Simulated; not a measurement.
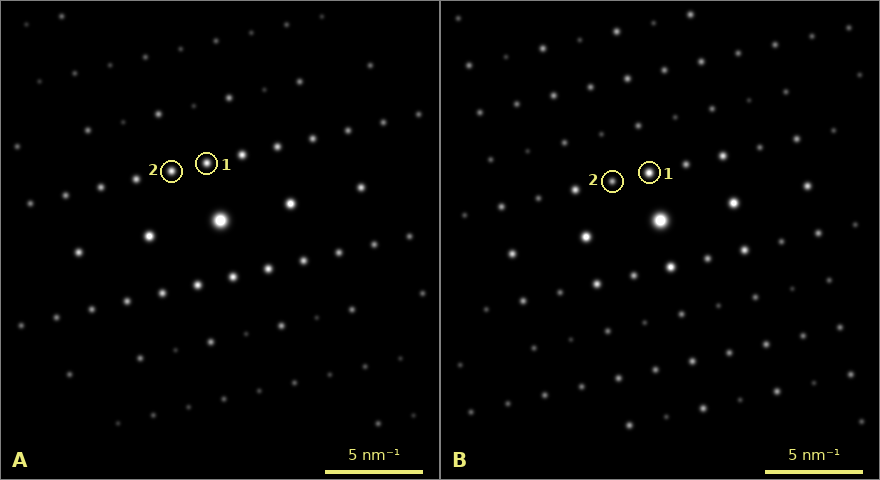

Kinematic electron diffraction patterns (300 kV, B = 0.5 Å², same scale) along [101] of the run's own cell, for the start and the end of one relaxation of PbSe with the program, DFT PBE, scalar-relativistic, plane waves, PAW. k mesh 8×8×6. The start is a generated model structure, and the relaxation ends in the nearest stationary point of its symmetry, not necessarily the ground state. Spot 1 is -1 0 1 and spot 2 is -1 -1 1 in both.

Start structure:

```
Pb Se
1.0
     5.11758    0.00000    0.00000
     0.00000    5.11758    0.00000
     0.00000    0.00000    6.44858
Pb Se
2 2
Direct
  0.50000 0.00000 0.23680
  0.00000 0.50000 0.76320
  0.00000 0.00000 0.00000
  0.50000 0.50000 0.00000
```

### Which pattern belongs to the start structure, and which to the relaxed one?

B is the start: its cell gives d(1) = 4.009 Å, d(2) = 3.156 Å and an angle of 38.1°. A is the relaxed structure, with d(1) = 3.314 Å (-17.3 %), d(2) = 2.817 Å (-10.7 %) and 31.8°.

### Name reflections whose intensity changes strongly on relaxation.

2 -4 -2 fades out of sight; 3 0 -3 goes from 11 to 0.56 % of the strongest spot; 2 -1 -2 goes from 0.66 to 9.4 % of the strongest spot; 1 -3 -1 goes from 3.3 to 14 % of the strongest spot.

### Summarise the relaxation behind the change.

The volume changed by -28.5 % to 30.20 Å³ an atom; with the mean shift removed, the atoms moved by up to 0.34 Å relative to the cell; the space group stayed P4/nmm (No. 129); the free energy fell by 100 meV an atom. Relaxed cell: a = 5.349 Å, b = 5.349 Å, c = 4.221 Å, α = 90.00°, β = 90.00°, γ = 90.00°.

Run time: the PBE cell relaxation behind this (4 atoms in its input) took 3 min on 2 threads of Arm Neoverse V2, with a peak memory of 0.6 GiB. Command: `dft run input.yaml --threads 2 --pin off --max-ram 2662MiB --backend cpu --events-out ev --progress --plain --runs-dir out`. The host was shared, and the program was a development build.
